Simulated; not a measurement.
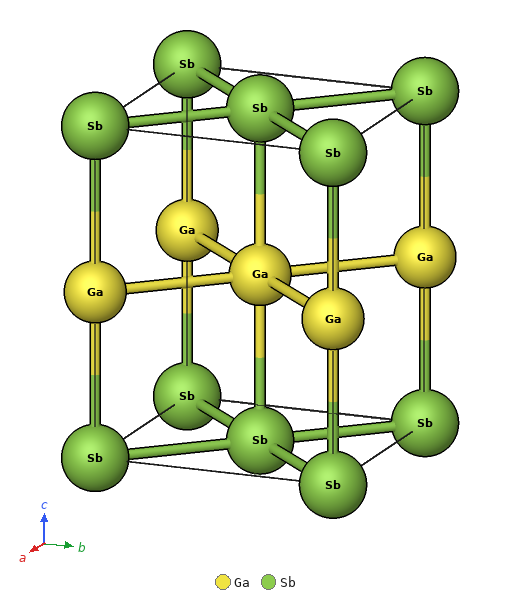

The image is a ball-and-stick drawing of a crystal, viewed slightly off an axis. The wireframe shows the conventional unit cell. Cell: a = 4.11 Å, b = 4.35 Å, c = 5.85 Å, α = 90.00°, β = 90.00°, γ = 90.00°.

Its origin is a random cell made by a generator, so it need not be a real form of the compound. Earlier steps of the study may have refined or changed the cell and positions. The program was used for an electronic-structure calculation on it.

### Explain the picture.

Its composition is GaSb. The lattice is base-centred orthorhombic and the space group Cmmm (No. 65). The cell has 4 atoms, namely 2 Ga, 2 Sb. Ga sits among four Ga and two Sb in an octahedral arrangement (about 3.0 Å to Ga, 2.9 Å to Sb). Sb bonds to four Sb and two Ga in an octahedral arrangement (about 3.0 Å to Sb, 2.9 Å to Ga). The bonds build a three-dimensional framework.

Calculation details: DFT PBE, scalar-relativistic, plane waves, PAW; an energy cutoff of 420 eV, k-points about 0.12 Å⁻¹ apart, Gaussian smearing of 0.1 eV, no spin polarisation.

### Is it conducting or gapped at this level?

No gap: in this calculation bands cross the Fermi level.

### What net charge does each kind of atom have (Bader)?

Ga +0.07 e; Sb -0.07 e.

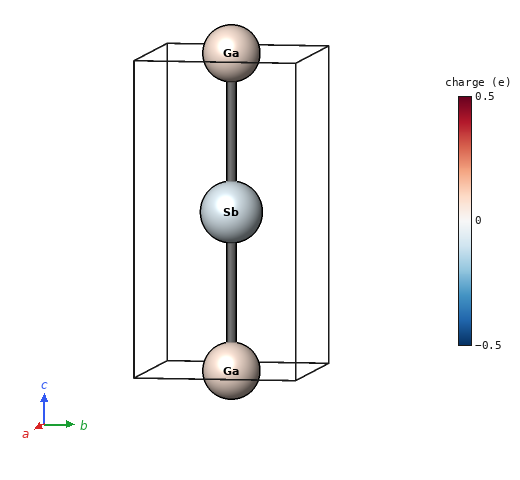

The atoms coloured by those charges. The run's cell of 2 atoms is drawn, so axes and origin can differ from the first picture.

### Does this geometry sit at a stationary point of the energy?

Yes. All forces vanish to within 0.01 eV/Å. The pressure is 0.0 GPa, close to zero.

Timing: the PBE single point behind this (2 atoms in its input) took 71 s of wall time on one thread of Intel Xeon at 2.7 GHz, with a peak memory of 0.9 GiB. The command was `dft run input.yaml --threads 1 --pin off --max-ram 2560MiB --backend cpu --events-out ev --progress --plain --runs-dir out`. The host was shared with other jobs. The program was a development build.
